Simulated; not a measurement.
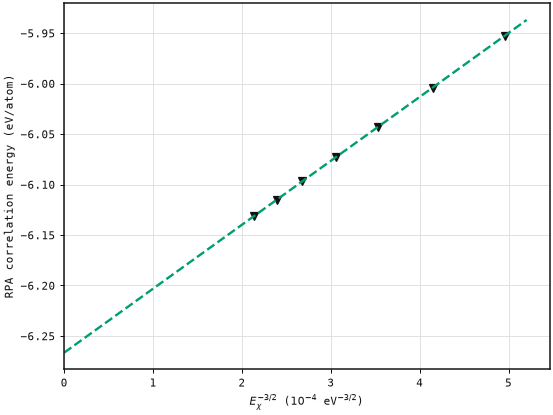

RPA correlation energy at response cutoffs from 160 to 280 eV.
System: AlP (F-43m, 2 atoms in the cell).
Method: RPA correlation and exact exchange on PBE orbitals, JTH PAW set; cutoff 700 eV, 235 empty bands, 4×4×4 k-mesh.

Question: Extrapolate to the basis limit.

Answer: About −6.27 eV per atom by a fit through all points (−6.27 from the last two alone), at the number of bands used. The largest cutoff gives −6.13, so about 140 meV per atom (2.2 %) is still missing. The error falls as the cutoff to the power −3/2, which is why the points lie on a line here.
